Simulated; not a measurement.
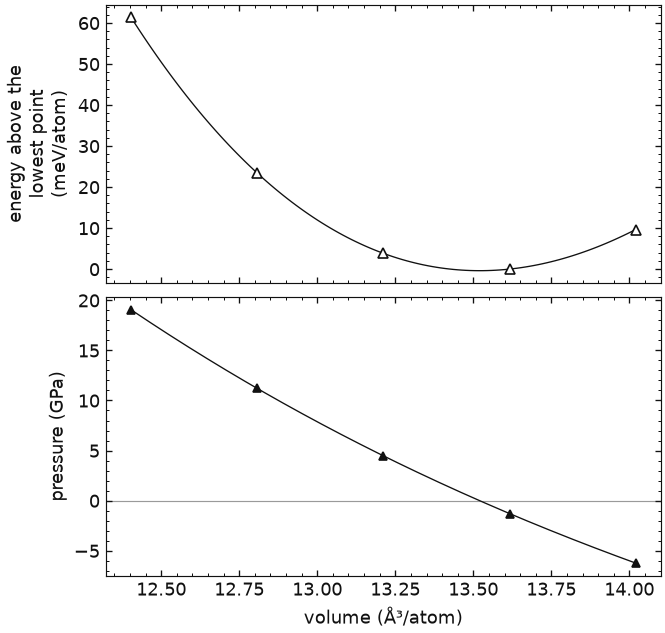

The plot gives the computed energy above the lowest point and pressure against volume for LuN, space group Fm-3m (No. 225) (one of a set of cubic test structures, which need not be the stable phase).

How it was computed, with a development build: equation of state of a cubic crystal from periodic Kohn-Sham density functional theory without spin, third-order Birch-Murnaghan fit to the free energies; pressure corrected for the finite basis. Level: HSE06.

- structure type: rock salt
- atoms in cell: 2
- space group number: 225
- lattice centring: face-centred primitive
- k mesh: 4×4×4
- occupation method: Fermi–Dirac
- occupation width: 0.05 eV
- wave cutoff: 870 eV
- datasets: hand-made PAW
- density tolerance: 1e-10 eV
- bands: 19
- density cutoff ratio: 4
- search for lower states: default
- exchange singularity: regularized

Question: What equilibrium volume and bulk modulus follow from the curve?

Answer: A third-order Birch–Murnaghan fit gives V0 = 13.52 Å³/atom, B0 = 185 GPa and B′ = 4.1.

Question: What does the pressure do across the range?

Answer: It falls from 19.1 GPa at volume 12.40 Å³/atom to −6.2 GPa at 14.02 Å³/atom, and changes sign near 13.53 Å³/atom.

Caveats: coarse k-mesh, values are not converged in k.

The computed values:

```json
{"volume (Å³/atom)": "12.40", "energy above the lowest point (meV/atom)": "61.4", "pressure (GPa)": "19.1"}
{"volume (Å³/atom)": "12.81", "energy above the lowest point (meV/atom)": "23.4", "pressure (GPa)": "11.2"}
{"volume (Å³/atom)": "13.21", "energy above the lowest point (meV/atom)": "3.8", "pressure (GPa)": "4.5"}
{"volume (Å³/atom)": "13.62", "energy above the lowest point (meV/atom)": "0.0", "pressure (GPa)": "-1.3"}
{"volume (Å³/atom)": "14.02", "energy above the lowest point (meV/atom)": "9.7", "pressure (GPa)": "-6.2"}
```
